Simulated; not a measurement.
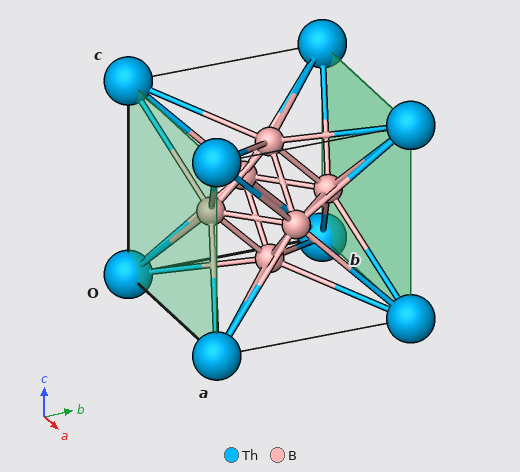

For ThB6, the geometry relaxed in a fixed cell with DFT PBE, spin-orbit coupling, plane waves, PAW: every member of one family of equally spaced planes, hx + ky + lz = a whole number, that cuts the unit cell is shaded (one member passes through the origin O). All values are computed from the atomic coordinates in the standard setting (tolerance 0.002 Å).

a = 4.203 Å, b = 4.203 Å, c = 4.203 Å, α = 90.00°, β = 90.00°, γ = 90.00°.

**Which (hkl) family is drawn?**

(0 1 0); the opposite sign names the same planes. The member next to the origin meets the axes a never, b at 1, c never.

**What is the spacing?**

d = 4.203 Å.

**Which atoms of the cell lie in these planes (within 0.03 Å)?**

The Th atom.

**The space group is Pm-3m (No. 221). How many reflections hkl are equivalent to this one (itself included), and does it occur?**

6 reflections are equivalent in the Laue class m-3m. The space group allows the reflection.

A run of the PBE relaxation with spin-orbit coupling behind this (7 atoms in its input) needed 53 s of wall time on 8 threads (processor not recorded). The program was a development build.
